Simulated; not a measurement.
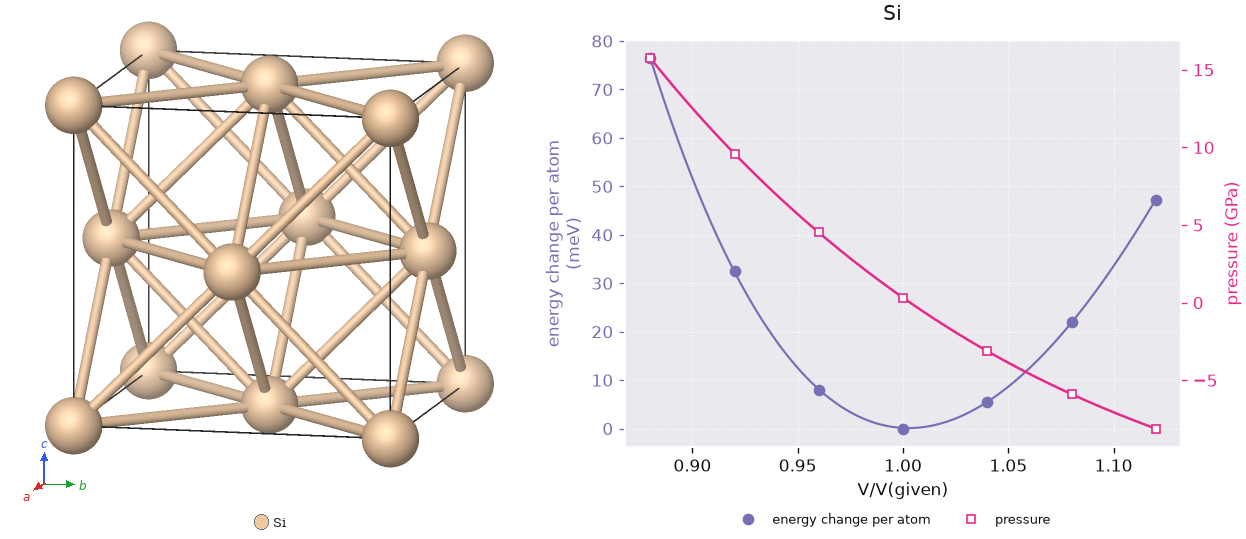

The picture above shows the energy change per atom and pressure against V/V(given) for Si, space group Fm-3m (No. 225). The conventional cell is drawn beside the plot.

Cell as given: a = 2.707 Å, b = 2.707 Å, c = 2.707 Å, α = 60.00°, β = 60.00°, γ = 60.00°; 1 atom.

Method: plane-wave DFT, scalar-relativistic PAW made under PBE with cores redone for the functional, no dispersion; the given relaxed cell is scaled uniformly, energy at zero smearing counts from the unscaled cell, pressure at the given Fermi-Dirac smearing is positive in compression. Level: PBEsol, no spin polarisation.

```tsv
setting	value
wave cutoff	420 eV
smearing width	0.1 eV
k mesh	16×16×16
```

V(given) is 14.03 Å³/atom.

What equilibrium volume and bulk modulus follow from the curve?

A third-order Birch–Murnaghan fit gives V0 = 14.06 Å³/atom, B0 = 94.1 GPa and B′ = 3.9.

Read off the course of the pressure.

It falls from 15.75 GPa at V/V(given) 0.88 to −8.11 GPa at 1.12, and changes sign near 1.00.

Timing: 7 timed runs behind this (PBEsol equation of state) needed 0.65 to 0.86 s of wall time each (median 0.68 s), on 2 threads of Arm Neoverse V1. The hosts were shared, and the program was a development build.
